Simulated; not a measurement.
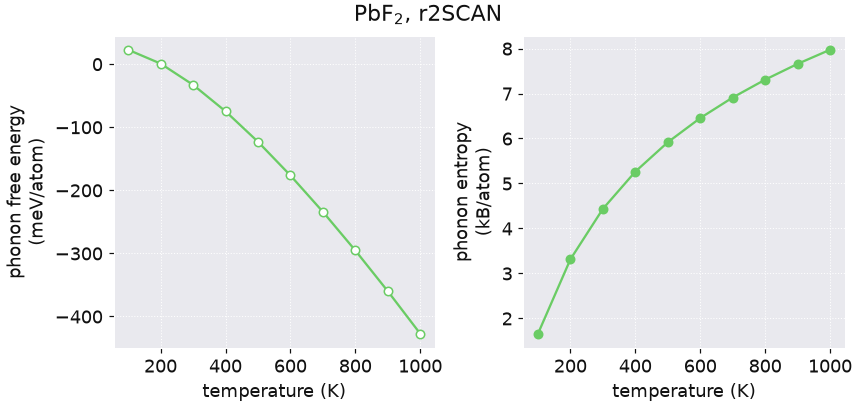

The plot gives the computed phonon free energy and phonon entropy against temperature for PbF₂, space group Fm-3m (No. 225) (cell built by us, not taken from a database).

Cell as given: a = 4.187 Å, b = 4.187 Å, c = 4.187 Å, α = 60.00°, β = 60.00°, γ = 60.00°; 3 atoms.

Calculation: plane-wave density functional theory, PAW datasets, Gaussian smearing 0.05 eV: harmonic lattice thermodynamics at fixed volume from displacements in the supercell given; kB is Boltzmann's constant. Level: r2SCAN, no spin polarisation.

PAW set soft_2; wave cutoff 500 eV; symmetry use detected; k mesh of unit cell 8×8×8; supercell (2, 2, 2).

The numbers behind the figure:

```csv
temperature (K),phonon free energy (meV/atom),phonon entropy (kB/atom)
100,23,1.659
200,1,3.314
300,-33,4.435
400,-75,5.263
500,-123,5.916
600,-176,6.454
700,-234,6.911
800,-295,7.308
900,-360,7.659
1000,-427,7.973
```

Time and hardware: the r2SCAN phonon run behind this needed 3.7 min of wall time on 4 threads of Intel Xeon at 2.5 GHz (Skylake/Cascade Lake), with a peak memory of 3.5 GiB. The host was shared, and the program was a development build.
